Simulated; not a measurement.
# Run report: MgO, GW calculation

- system: MgO (R3m, 2 atoms in the cell)
- method: G0W0 on PBE, plane waves, PAW, no spin polarisation

The structure was built on a prototype by a generator. The geometry comes from this level: r2SCAN (a point of a series of strains). It belongs to a series of runs on one base structure; here: epitaxial_111 strain -4.0%.

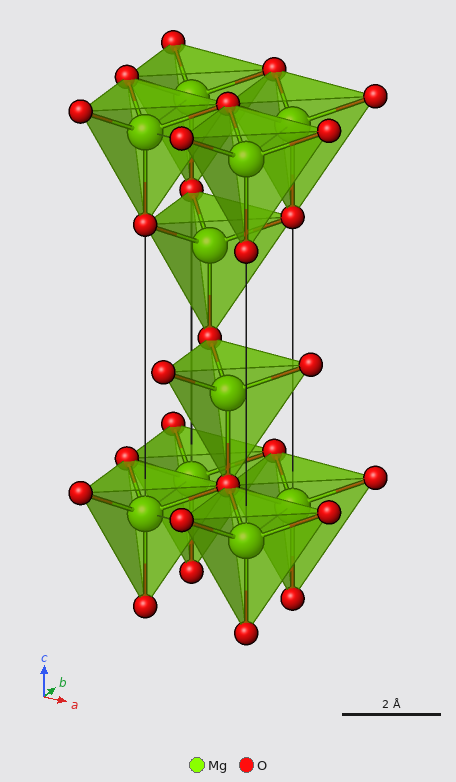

Figure 1. The structure (polyhedral view of the cell 3 times as large as that of the calculation, set on its symmetry axes, seen slightly off an axis; polyhedra are completed across the faces of the cell).

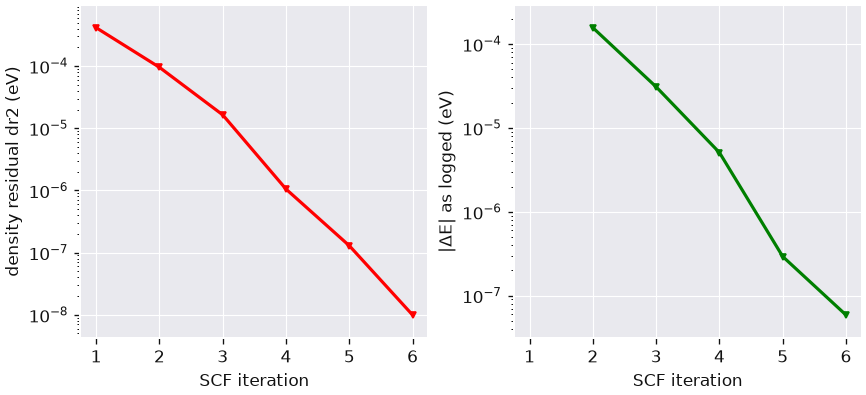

Figure 2. Convergence of the self-consistent field: density residual dr2 and size of the energy change against the SCF iteration. The residual falls at every step.

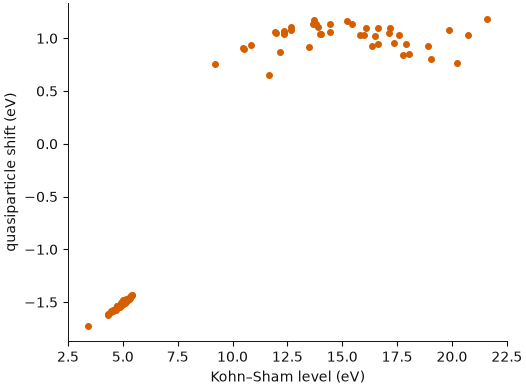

Figure 3. Quasiparticle corrections (linearised) against the Kohn–Sham levels, for the bands and k-points computed. On this mesh the gap goes from 3.81 to 5.97 eV.

The input and output of the run follow.

**The input**
```yaml
crystal:
  lattice:
    - [0.0947162565, 2.2854416917, 2.2854416917]
    - [2.2854416917, 0.0947162565, 2.2854416917]
    - [2.2854416917, 2.2854416917, 0.0947162565]
  atoms:
    - { symbol: Mg, position: [0.0038908785, 0.0038908785, 0.0038908785] }
    - { symbol: O, position: [0.2461091215, 0.2461091215, 0.2461091215] }
kpoints:
  mp_grid: { grid: [6, 6, 6] }
hamiltonian:
  xc: pbe
scf:
  occupations: { method: fixed }
gw:
  n_empty_bands: 93
  ecut_chi: 150
  qp_bands: [v2, c2]
  qp_kpoints: band_edges
  screening: { model: contour_deformation }
```

**Output**
```
Engine: dft, aarch64-unknown-linux-gnu
Pseudopotentials: kind: paw
Pseudopotential: Mg, paw, valence charge 10, recommended cutoff 420 eV (normal), Mg.paw
Pseudopotential: O, paw, valence charge 6, recommended cutoff 420 eV (normal), O.paw
Functional definition: PBE
  parameter kappa = 0.804
  parameter beta = 0.06672455060314922
  exchange = pbe_x(kappa = kappa, mu = beta*pi^2/3)
  correlation = pbe_c(beta = beta)
Crystal: 2 atoms, lattice volume = 22.392 Å³
Basis set: ecut = 420 eV, 441 PW (Γ)
Bands: 12, of which v1, the nominal top of the filled ones, is band 8 counted from 1 (7 counted from 0)
Symmetry: 6 space group operations
Space group: R3m (ITA 160), of the structure as read, at distance tolerance 2.8e-5 Å
k-points: 32 of 216 (time reversal used)
Non-local potential: Mg, projectors of the file, l = 0: 3, l = 1: 2, l = 2: 1
Non-local potential: O, projectors of the file, l = 0: 2, l = 1: 2, l = 2: 1
PAW form: soft (Blöchl's): semilocal exchange-correlation on the pseudo side does not see the compensation charge
PAW one-centre angular grid: Mg, 110 points (default); XC on 64 Gauss nodes
PAW one-centre angular grid: O, 110 points (default); XC on 64 Gauss nodes
Initial density: superposition of atomic densities (neutral atoms: chi_scale 0, normalization atom), corrected by the library's trained network
Initial wavefunctions: pseudopotential atomic-orbital guess
Functional: x = pbe(κ = 0.804, μ = 0.2195149727645171), c = pbe(β = 0.06672455060314922)
SCF iter   1: F=—  HF=-2493.828024 eV  |F-HF|=—  |Δ(HF+E_count)|=         —  Δρ=1.48e-3  dr2=4.14e-4  ethr=1.77e-3  ⟨swp⟩=4.6  Hψ=2040  notcnv=0  defer=55
preconditioner: auto → none  [insulator: Δε(μ)=3.793 eV  Ē_g=17.317 eV  n_scr=8 (ndim 8)  ℏωp=22.2 eV  f_vac=0.003  ε∞_Penn≈2.6]
SCF iter   2: F=—  HF=-2493.827866 eV  |F-HF|=—  |Δ(HF+E_count)|=   1.57e-4  Δρ=8.50e-4  dr2=9.54e-5  ethr=2.59e-6  ⟨swp⟩=2.0  Hψ=929  notcnv=0  defer=64
SCF iter   3: F=—  HF=-2493.827835 eV  |F-HF|=—  |Δ(HF+E_count)|=   3.09e-5  Δρ=3.22e-4  dr2=1.64e-5  ethr=5.96e-7  ⟨swp⟩=2.0  Hψ=547  notcnv=0  defer=64
SCF iter   4: F=—  HF=-2493.827830 eV  |F-HF|=—  |Δ(HF+E_count)|=   5.08e-6  Δρ=1.03e-4  dr2=1.05e-6  ethr=1.03e-7  ⟨swp⟩=2.0  Hψ=672  notcnv=0  defer=64
SCF iter   5: F=—  HF=-2493.827830 eV  |F-HF|=—  |Δ(HF+E_count)|=   2.92e-7  Δρ=3.79e-5  dr2=1.29e-7  ethr=6.58e-9  ⟨swp⟩=2.0  Hψ=562  notcnv=0  defer=64
SCF iter   6: F=-2493.827830 eV  HF=-2493.827830 eV  |F-HF|=2.15e-8  |Δ(HF+E_count)|=   5.86e-8  Δρ=1.16e-5  dr2=9.91e-9  ethr=6.25e-10  ⟨swp⟩=5.8  Hψ=1455  notcnv=0
SCF 1 converged in 6 iterations: F = -2493.827830 eV  dr2 = 9.91e-9
  greatest PAW one-centre occupation: 1.000 electrons in one spin orbital (limit 2), on the Mg atom at site 0 (counted from 0), in its partial waves of l = 0
NSCF: frozen V_eff on 32 k-points
G₀W₀ screening: q 1/32
G₀W₀ screening: q 2/32 (q-point 6)
G₀W₀ screening: q 3/32 (q-point 7)
G₀W₀ screening: q 4/32 (q-point 8)
G₀W₀ screening: q 5/32 (q-point 11)
G₀W₀ screening: q 6/32 (q-point 20)
G₀W₀ screening: q 7/32 (q-point 21)
G₀W₀ screening: q 8/32 (q-point 22)
G₀W₀ screening: q 9/32 (q-point 24)
G₀W₀ screening: q 10/32 (q-point 2)
G₀W₀ screening: q 11/32 (q-point 3)
G₀W₀ screening: q 12/32 (q-point 5)
G₀W₀ screening: q 13/32 (q-point 9)
G₀W₀ screening: q 14/32 (q-point 10)
G₀W₀ screening: q 15/32 (q-point 12)
G₀W₀ screening: q 16/32 (q-point 15)
G₀W₀ screening: q 17/32 (q-point 16)
G₀W₀ screening: q 18/32 (q-point 17)
G₀W₀ screening: q 19/32 (q-point 18)
G₀W₀ screening: q 20/32 (q-point 19)
G₀W₀ screening: q 21/32 (q-point 23)
G₀W₀ screening: q 22/32 (q-point 25)
G₀W₀ screening: q 23/32 (q-point 26)
G₀W₀ screening: q 24/32 (q-point 28)
G₀W₀ screening: q 25/32 (q-point 29)
G₀W₀ screening: q 26/32 (q-point 30)
G₀W₀ screening: q 27/32 (q-point 31)
G₀W₀ screening: q 28/32 (q-point 4)
G₀W₀ screening: q 29/32 (q-point 13)
G₀W₀ screening: q 30/32 (q-point 14)
G₀W₀ screening: q 31/32 (q-point 27)
G₀W₀ screening: q 32/32
G₀W₀ self-energy: k 1/22
G₀W₀ self-energy: k 2/22
G₀W₀ self-energy: k 3/22
G₀W₀ self-energy: k 4/22
G₀W₀ self-energy: k 5/22
G₀W₀ self-energy: k 6/22
G₀W₀ self-energy: k 7/22
G₀W₀ self-energy: k 8/22
G₀W₀ self-energy: k 9/22
G₀W₀ self-energy: k 10/22
G₀W₀ self-energy: k 11/22
G₀W₀ self-energy: k 12/22
G₀W₀ self-energy: k 13/22
G₀W₀ self-energy: k 14/22
G₀W₀ self-energy: k 15/22
G₀W₀ self-energy: k 16/22
G₀W₀ self-energy: k 17/22
G₀W₀ self-energy: k 18/22
G₀W₀ self-energy: k 19/22
G₀W₀ self-energy: k 20/22
G₀W₀ self-energy: k 21/22
G₀W₀ self-energy: k 22/22
NSCF: frozen V_eff on 1 k-points
NSCF: frozen V_eff on 1 k-points
NSCF: frozen V_eff on 1 k-points
SCF converged after 6 iterations
Free energy (F): -2493.827830 eV
Harris-Foulkes:  -2493.827830 eV  (|F-HF|=2.15e-8)
Internal energy: -2493.827830 eV  (E = F + TS)
E sigma→0 (E₀):  -2493.827830 eV
Fermi energy:    5.398501 eV
--- Per-component energies (eV) ---
  E_band       = -324.629939
  E_kinetic    = 255.783638
  E_local      = -1830.996502  (includes V_loc(G=0)·N_el)
  E_nonlocal   = 143.220767
  E_hartree    = 651.705143
  E_xc         = -105.046717
  E_vxc        = -134.552790  (∫ρ·V_xc dr)
  E_paw        = -449.673063  (= ΣΔE_a)
  E_vpaw       = -61.502217  (= ΣTr[D̂ρ^β])
  E_aug_tail   = 0.002474  (compensation charges beyond the density's cutoff)
  E_ewald      = -1158.823569
  E_smearing   = -0.000000  (= −TS)
  E_closure    = -0.000000  (closes the sum)
  Σ components = -2493.827830   (vs F -2493.827830, Δ=0.00e0)
--- Band table (eV; the first three rows and the last of 32) ---
  k-point 0: bands = ["-66.0451", "-32.7904", "-32.7904", "-32.7728", "-10.8173", "5.0022", "5.3985", "5.3985", "9.2059", "21.6170", "23.3710", "23.3710"]
  k-point 1: bands = ["-66.0439", "-32.8049", "-32.7928", "-32.7747", "-10.6242", "4.2133", "5.0181", "5.3283", "10.5448", "20.7546", "21.7248", "22.7727"]
  k-point 2: bands = ["-66.0415", "-32.8342", "-32.7978", "-32.7779", "-10.2139", "2.7271", "4.9450", "5.1920", "12.6840", "17.6002", "20.3055", "21.2212"]
  k-point 31: bands = ["-66.0419", "-32.8210", "-32.7958", "-32.7958", "-10.1204", "1.9055", "5.2801", "5.2801", "14.4650", "15.1982", "21.0113", "21.0113"]
--- G₀W₀: contour deformation, 6 samples at zero and on the imaginary axis and 4 off it, 216 q-points, 93 empty bands' worth ---
  eigenvalues of the whole cell's RPA ε∞ on this k-mesh (on a slab, of 1 + 4πα/V) = 2.8690, 2.8690, 2.8965; static W/v taken at q = 0 is 0.347475
  bands read: the sum over 101 bands ends inside a degenerate multiplet in 1 slot, whose members it reads at an even weight; the widest, k=26: bands 101 to 102 (counted from 1) at 1/2 each
  gw.qp_kpoints: band_edges: 22 of 32 stored k-points solved, in 1 pass; an edge of the gap read off the rows below is read off those points alone
    valence top: of the k-points left out ik 19 came nearest to being solved in a further pass, in band 8 (counted from 1, as in the quasiparticle table): it holds the edge there only if its correction is more favourable than any solved in that band by at least 0.520 eV; those differ by 0.135 eV
    conduction bottom: of the k-points left out ik 25 came nearest to being solved in a further pass, in band 9 (counted from 1, as in the quasiparticle table): it holds the edge there only if its correction is more favourable than any solved in that band by at least 3.134 eV; those differ by 0.509 eV
    ik  band        ε_KS         Σx   Σc(E_QP)       V_xc       Z   E_QP_lin       E_QP  E_QP is
     0     7      5.3985   -26.0906     4.3533   -20.3334  0.7661     3.9656     3.9946  root
     0     8      5.3985   -26.0906     4.3533   -20.3334  0.7661     3.9656     3.9946  root
     0     9      9.2059    -7.6969    -3.2956   -11.7471  0.8419     9.9648     9.9605  root
     0    10     21.6170    -5.0684    -4.6982   -10.9351  0.8203    22.8033    22.7855  root
     1     7      5.0181   -25.7692     4.3257   -19.9983  0.7655     3.5412     3.5729  root
     1     8      5.3283   -26.0825     4.3838   -20.2782  0.7655     3.8778     3.9079  root
     1     9     10.5448    -9.2263    -3.2394   -13.3604  0.8290    11.4461    11.4395  root
     1    10     20.7546    -4.9612    -4.8367   -10.8191  0.7991    21.7835    21.7759  root
     2     7      4.9450   -25.8269     4.3666   -19.9951  0.7649     3.4467     3.4798  root
     2     8      5.1920   -26.0618     4.4377   -20.1747  0.7644     3.7103     3.7426  root
     2     9     12.6840    -8.5883    -3.7407   -13.3963  0.8193    13.7640    13.7513  root
     2    10     17.6002    -5.8205    -4.6499   -11.4767  0.7923    18.6292    18.6065  root
     3     7      4.9144   -25.8504     4.3842   -19.9921  0.7646     3.4066     3.4404  root
     3     8      5.1259   -26.0487     4.4610   -20.1253  0.7639     3.6303     3.6636  root
     3     9     14.4288    -6.7612    -4.0815   -11.8902  0.8248    15.4899    15.4763  root
     3    10     15.4324    -7.4351    -4.4171   -12.9635  0.7941    16.5658    16.5436  root
     4     7      4.9312   -25.6571     4.3667   -19.8201  0.7647     3.4272     3.4610  root
     4     8      5.2108   -25.9597     4.3998   -20.1159  0.7650     3.7349     3.7667  root
     4     9     10.8490    -9.4369    -3.2610   -13.6274  0.8261    11.7859    11.7785  root
     4    10     20.2177    -3.1540    -4.6438    -8.5599  0.8035    20.9878    20.9798  root
     5     7      4.7475   -25.5862     4.4001   -19.6837  0.7638     3.2088     3.2451  root
     5     8      4.9654   -25.7290     4.4416   -19.8014  0.7636     3.4442     3.4795  root
     5     9     12.3509    -8.8013    -3.6246   -13.4643  0.8186    13.4008    13.3892  root
     5    10     18.0450    -4.1190    -4.5016    -9.4646  0.8050    18.8944    18.8890  root
     6     7      4.5579   -25.2661     4.4427   -19.2859  0.7622     2.9810     3.0204  root
     6     8      4.8042   -25.7127     4.4388   -19.7718  0.7634     3.2657     3.3021  root
     6     9     13.9698    -7.1405    -4.0338   -12.2041  0.8124    15.0136    14.9996  root
     6    10     16.0117    -6.0611    -4.2989   -11.3800  0.8151    17.0472    17.0317  root
     7     7      4.4576   -25.1546     4.4546   -19.1475  0.7616     2.8643     2.9052  root
     7     8      4.9659   -25.8869     4.4104   -20.0037  0.7643     3.4591     3.4930  root
     7     9     13.8174    -8.2443    -3.9707   -13.3298  0.8087    14.9486    14.9322  root
     7    10     16.3576    -5.0916    -4.3614   -10.3706  0.8160    17.2889    17.2753  root
     8     7      4.7611   -25.5096     4.3941   -19.6143  0.7638     3.2236     3.2599  root
     8     8      5.1469   -25.9854     4.3875   -20.1553  0.7649     3.6726     3.7043  root
     8     9     11.9613    -9.2989    -3.5136   -13.8503  0.8197    13.0101    12.9991  root
     8    10     19.0324    -3.9872    -4.6789    -9.4677  0.7959    19.8394    19.8340  root
     9     7      4.5077   -25.4085     4.4508   -19.4129  0.7623     2.9234     2.9629  root
     9     8      4.8581   -25.7406     4.4794   -19.7503  0.7629     3.3101     3.3472  root
     9     9     12.1542    -6.7676    -3.6751   -11.3044  0.8290    13.0235    13.0160  root
     9    10     17.3779    -4.7748    -4.3905   -10.1055  0.8118    18.3289    18.3182  root
    12     7      4.3210   -25.3003     4.4842   -19.2412  0.7612     2.7038     2.7460  root
    12     8      4.6923   -25.6472     4.5128   -19.5952  0.7620     3.1134     3.1531  root
    12     9     11.6425    -4.2660    -3.7422    -8.6518  0.8444    12.2899    12.2860  root
    12    10     17.1266    -5.5294    -4.3315   -10.8978  0.8123    18.1769    18.1636  root
    13     7      5.3683   -26.1107     4.3749   -20.3213  0.7658     3.9241     3.9538  root
    13     8      5.3683   -26.1107     4.3749   -20.3213  0.7658     3.9241     3.9538  root
    13     9     10.4985    -9.1901    -3.2627   -13.3540  0.8292    11.4064    11.3997  root
    13    10     19.8634    -5.3561    -4.7591   -11.1861  0.8058    20.9464    20.9343  root
    14     7      4.7596   -25.4472     4.4224   -19.5152  0.7632     3.2126     3.2500  root
    14     8      5.3419   -26.1689     4.4033   -20.3426  0.7653     3.8887     3.9190  root
    14     9     11.9220    -9.4781    -3.5076   -14.0384  0.8188    12.9860    12.9747  root
    14    10     18.9145    -4.6990    -4.6623   -10.2839  0.8003    19.8444    19.8371  root
    15     7      4.3034   -24.9725     4.4274   -18.9780  0.7616     2.6943     2.7364  root
    15     8      5.1599   -26.0665     4.4506   -20.1576  0.7642     3.6687     3.7016  root
    15     9     13.6601    -8.3073    -3.9460   -13.3719  0.8095    14.7948    14.7787  root
    15    10     16.6146    -5.1733    -4.3862   -10.4872  0.8142    17.5563    17.5423  root
    16     7      4.4505   -25.1478     4.3881   -19.2161  0.7630     2.8675     2.9069  root
    16     8      5.0110   -25.9308     4.4728   -19.9746  0.7634     3.4927     3.5276  root
    16     9     14.0271    -7.1097    -4.0460   -12.1832  0.8110    15.0688    15.0546  root
    16    10     15.7880    -6.0192    -4.2654   -11.3007  0.8196    16.8188    16.8040  root
    17     7      4.7317   -25.5144     4.3603   -19.6566  0.7644     3.1986     3.2343  root
    17     8      5.0355   -25.8831     4.4511   -19.9543  0.7638     3.5234     3.5579  root
    17     9     12.3687    -8.6977    -3.6326   -13.3607  0.8191    13.4104    13.3990  root
    17    10     17.7854    -4.0816    -4.4874    -9.4050  0.8066    18.6307    18.6214  root
    18     7      4.8751   -25.5899     4.4253   -19.6714  0.7635     3.3458     3.3818  root
    18     8      5.1100   -25.9269     4.4337   -20.0249  0.7644     3.6081     3.6416  root
    18     9     12.3414    -9.0144    -3.6224   -13.6939  0.8172    13.4105    13.3986  root
    18    10     17.8868    -4.8472    -4.5140   -10.2979  0.8056    18.8332    18.8235  root
    26     7      5.3087   -26.1431     4.4120   -20.2981  0.7652     3.8448     3.8757  root
    26     8      5.3087   -26.1431     4.4120   -20.2981  0.7652     3.8448     3.8757  root
    26     9     12.6564    -8.9329    -3.7406   -13.7705  0.8171    13.7669    13.7534  root
    26    10     17.1961    -6.2870    -4.5910   -11.9555  0.7992    18.2957    18.2735  root
    27     7      4.5645   -25.1973     4.4615   -19.1912  0.7618     2.9796     3.0199  root
    27     8      5.2370   -26.1186     4.4338   -20.2365  0.7647     3.7566     3.7887  root
    27     9     13.6942    -8.6776    -3.9550   -13.7852  0.8061    14.8642    14.8467  root
    27    10     16.4862    -5.7917    -4.3821   -11.1765  0.8153    17.5046    17.4888  root
    28     7      3.4038   -24.0592     4.5984   -17.7942  0.7527     1.6781     1.7371  root
    28     8      4.9749   -25.8975     4.4757   -19.9281  0.7634     3.4455     3.4811  root
    28     9     13.5024    -6.1332    -3.9407   -10.9840  0.8191    14.4225    14.4125  root
    28    10     16.6146    -6.2644    -4.3340   -11.6764  0.8125    17.7099    17.6925  root
    29     7      4.6602   -25.3177     4.4560   -19.3321  0.7623     3.0910     3.1307  root
    29     8      5.1224   -25.9994     4.4478   -20.0818  0.7643     3.6190     3.6527  root
    29     9     13.9142    -7.7571    -4.0302   -12.8757  0.8074    15.0185    15.0026  root
    29    10     16.0636    -6.5554    -4.3058   -11.9387  0.8162    17.1571    17.1410  root
    31     7      5.2801   -26.1547     4.4280   -20.2846  0.7650     3.8064     3.8380  root
    31     8      5.2801   -26.1547     4.4280   -20.2846  0.7650     3.8064     3.8380  root
    31     9     14.4650    -7.6050    -4.0916   -12.8151  0.8131    15.6003    15.5835  root
    31    10     15.1982    -7.5977    -4.3714   -13.1138  0.8050    16.3639    16.3428  root
```

**Summary**

| quantity | value |
| --- | --- |
| outcome | converged |
| space group (tolerance 0.01 Å) | R3m (160) |
| electrons treated | 16 |
| free energy | −2493.8278 eV |
| Fermi energy | 5.399 eV |
| gap on the k-point mesh | 3.81 eV |
| quasiparticle gap on the mesh | 5.97 eV |
| hardware | 2 threads of an Arm (aarch64) CPU, shared host |
| wall time | 2.6 min (CPU time 4.9 min) |
| peak memory | 0.42 GiB |

**Remarks**

The GW levels are not extrapolated in basis or mesh.
